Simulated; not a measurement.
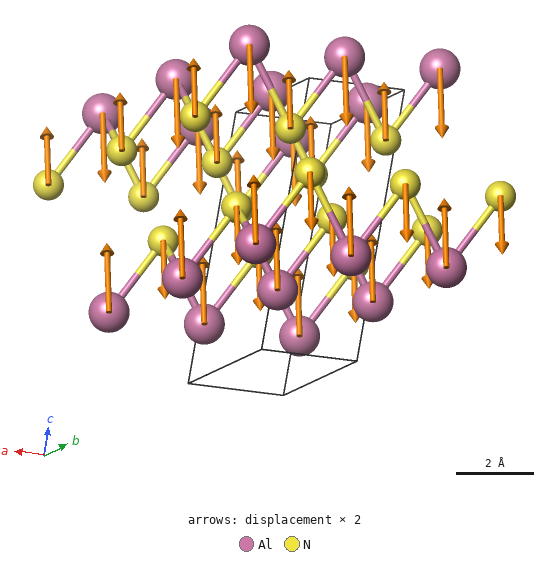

A relaxation of solid AlN (a generated structure, set up in R-3m). The starting structure is drawn; orange arrows show the displacements (the part carried along by the change of the cell is left out), 2 times their true length.

The picture is a ball-and-stick view of the cell of the calculation, repeated 3 × 3 × 1 with one cell outlined, seen from a free direction.

All numbers below come from DFT, PAW plane waves, r2SCAN. Set-up: plane-wave cutoff 500 eV; k-point mesh 8 × 8 × 8; occupations gaussian; smearing width 0.0167 eV; no spin polarisation; cell and atoms relaxed; at most 40 steps.

Describe the change and its energy.

Answer. The largest moves relative to the cell, 1.03 Å, are those of Al atoms. Largest moves by element: Al 1.03 Å, N 0.87 Å. The volume changes by +42.8 %, with a = b 2.604 → 3.105 Å (+19.2 %), c 7.986 → 8.082 Å (+1.2 %), α 80.6° → 78.9°, β 99.4° → 101.1°. Among the contacts that change: Al–Al 2.455 → 4.397 Å, Al–N 2.420 → 1.793 Å. Near contacts open: Al–Al (2.46 → 4.40 Å). Bond angles that change, for instance: Al–N–Al 65.1° → 120.0°, N–Al–N 65.1° → 120.0°. The space group stays R-3m (No. 166). After 12 accepted moves (14 points after the start) the energy has fallen by 3228 meV per atom. Largest force component: 5.5 eV/Å at the start, 0.0013 eV/Å at the end. Pressure: 0.22 GPa at the start and 0.00 GPa at the end. At 2 points the geometry stayed and the basis and grid were re-selected for the new cell (energy shift of 10.2 meV per atom at most each time). The run took of the order of 2.2 core-minutes on a shared host.
